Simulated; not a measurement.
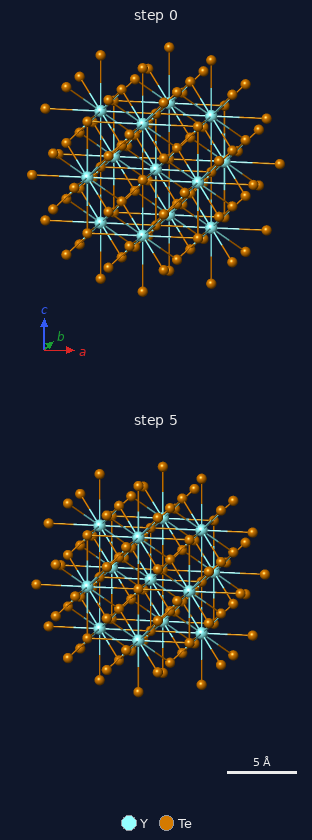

The structure of crystalline YTe3 (a generated structure, set up in Fm-3m) (coarse preliminary run) before (top) and after (bottom) a relaxation, at one scale.

A ball-and-stick model of the conventional cell (4 times the calculation's cell), seen slightly off an axis. Lengths and directions refer to the drawn axes.

Method: DFT PBE, scalar-relativistic, plane waves, PAW. (plane-wave cutoff 420 eV; k-point mesh 4 × 4 × 4; occupations gaussian; smearing width 0.1 eV; no spin polarisation; cell and atoms relaxed; force threshold 0.04 eV/Å; at most 70 steps)

What changed between the two?

No atom moves by more than 0.005 Å relative to the cell. The volume changes by −21.6 %, with a = b = c 8.349 → 7.700 Å (−7.8 %). Some distances before and after: Te–Y 4.174 → 3.850 Å, Te–Y 3.615 → 3.334 Å. The space group stays Fm-3m (No. 225). The energy falls by 237 meV per atom in 4 accepted moves (5 points after the start). All forces vanish by symmetry, so only the cell relaxes. The pressure goes from −7.66 to −0.01 GPa. At 1 point the geometry stayed and the basis and grid were re-selected for the new cell (energy shift of 0.7 meV per atom at most each time).

Time and hardware: the PBE cell relaxation behind this (4 atoms in its input) took 14 s on one thread of Arm Neoverse V2, with a peak memory of 0.39 GiB. Command: `dft run input.yaml --threads 1 --pin off --max-ram 2048MiB --backend cpu --events-out ev --progress --plain --runs-dir out`. The host was shared, and the program was a development build.
